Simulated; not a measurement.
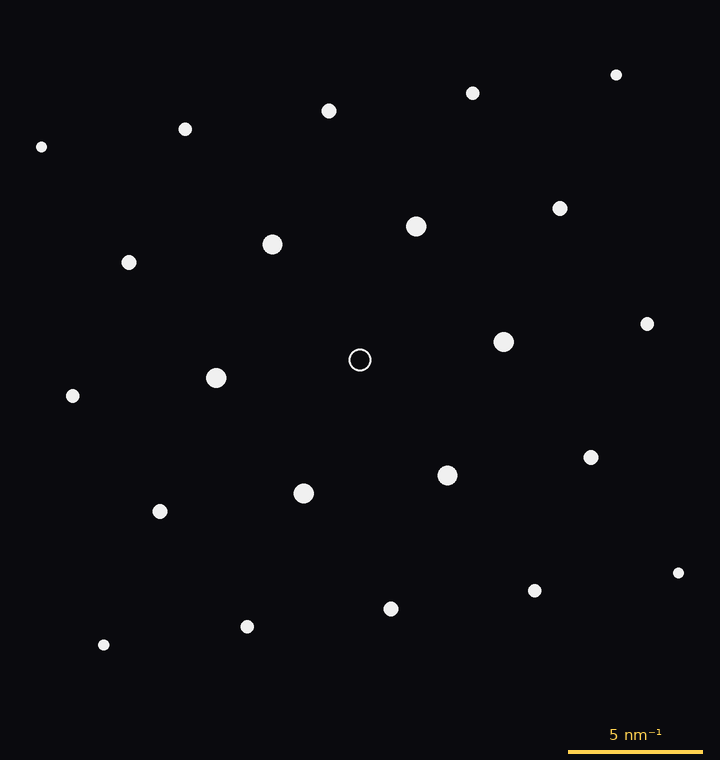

Computed electron diffraction pattern, 120 kV, single scattering only, B = 0.3 Å².

Phase: Pt, space group Pm-3m (No. 221), a = 2.603 Å. Structure: the end point of a relaxation with DFT, r2SCAN, plane waves (500 eV) with PAW, scalar-relativistic; the starting structure was generated, so it need not be a known form of this composition.

### Measure the pattern against the scale bar and name the zone.

The spots form a hexagonal net with both shortest vectors at d = 1.84 Å, 60.0° apart. They index as -1 1 0 and -1 0 1, so the zone axis is [111] (or an equivalent direction of <111>).

Run time: a run of the r2SCAN relaxation behind this took 23 s of wall time on 2 threads of Arm Neoverse V1, with a peak memory of 0.35 GiB. The host was shared with other jobs. The program was a development build.
